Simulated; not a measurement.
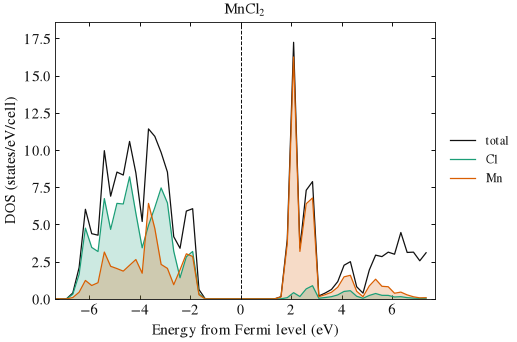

Density of states of MnCl₂, space group P4_2/mnm (No. 136), 6 atoms in the cell, a structure borrowed from another compound. Computed with an electronic-structure code: DFT with r2SCAN, PAW plane waves, spin-polarised, 4×4×6 k mesh, 500 eV cutoff, Fermi-Dirac smearing of 0.1 eV. Energies are counted from the Fermi level. The partial curves are projected on Löwdin-orthogonalised atomic shells; they sum to less than the total at higher energies, where shells without a projector contribute.

There is a gap; over the k points computed it is 3.31 eV. By projected weight, the top eV of the valence band is Cl (55 %) and Mn (45 %); the bottom eV of the conduction band is Mn almost alone. The upper group of valence states starts about 5.0 eV under the valence-band top (which lies at −1.7 eV on this axis), with a gap beneath it; it holds about 34 electrons a cell. The tallest peak in the window is at 2.1 eV; by projected weight it is Mn almost alone.

The structure was built from a prototype or by substitution, so it need not be a known phase.

Run time: the run behind this (6 atoms in its input) took 2.4 min (wall time) on one thread (processor not recorded). The program was a development build.
